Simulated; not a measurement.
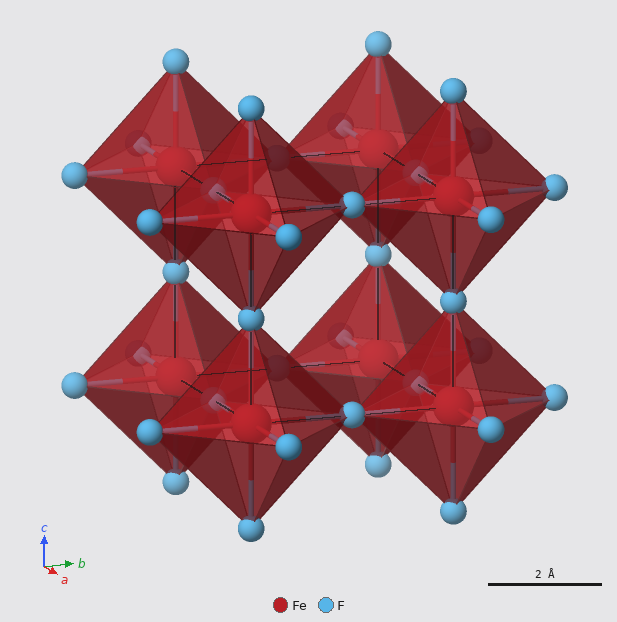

The crystal in a polyhedral representation, seen slightly off an axis. One conventional unit cell is framed, with atoms on its boundary repeated. Some atoms of the next cells are drawn as well. Cell: a = 3.83 Å, b = 3.83 Å, c = 3.83 Å, α = 90.00°, β = 90.00°, γ = 90.00°.

The model is a generated cell, made by putting these elements into a known structure type (the compound may or may not exist in this form); its atoms and cell weren't optimised. An electronic-structure calculation with the program was run on it.

In words:

Answer. Its composition is FeF₃. The symmetry is that of Pm-3m (No. 221), on a primitive cubic lattice. The structure type is ReO₃ type. One cell contains 1 Fe, 3 F, 4 atoms in all. The polyhedra are FeF6 octahedra; they share corners. Each Fe has six F in an octahedral arrangement at about 1.9 Å. F bonds to two Fe in a linear arrangement at about 1.9 Å.

The calculation used DFT, PAW plane waves, PBE, with 420 eV cutoff, k-points about 0.27 Å⁻¹ apart, Fermi-Dirac smearing of 0.1 eV, collinear spins.

Which atoms carry magnetic moments in this run, and how do they order?

Answer. The state reached is antiferromagnetic. Sizes: Fe 3.8 μB; net moment 0.0 μB in the run's cell of 8 atoms.

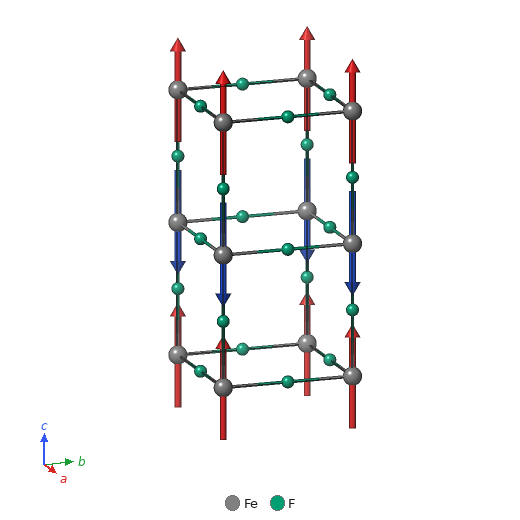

Site moments above 0.25 μB as arrows, small induced ones on non-metal atoms left out (red along the largest or up, blue against, purple across). The run's cell of 8 atoms is drawn, so axes and origin can differ from the first picture.

Classify it as metallic or gapped, with the value.

Answer. No gap: in this calculation bands cross the Fermi level.

What are the atomic charges by Bader's partition?

Answer. Fe +2.01 e; F -0.67 e.

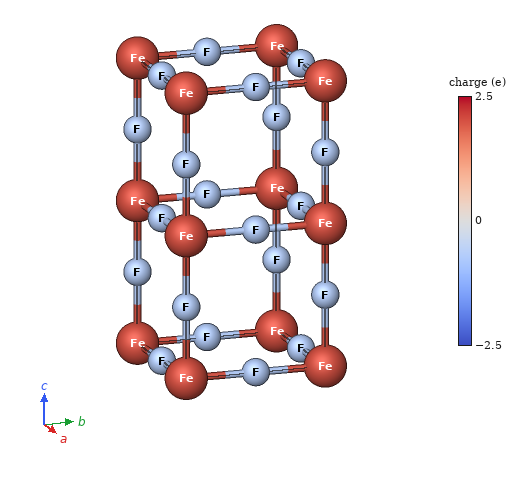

The atoms coloured by those charges. The run's cell of 8 atoms is drawn, so axes and origin can differ from the first picture.

Is this the optimised geometry for these settings?

Answer. No. All forces vanish to within 0.01 eV/Å. The pressure is 6.2 GPa, so the cell would expand.

Run time: the run behind this (8 atoms in its input) needed 98 s (wall time) on one thread (processor not recorded). The program was a development build.
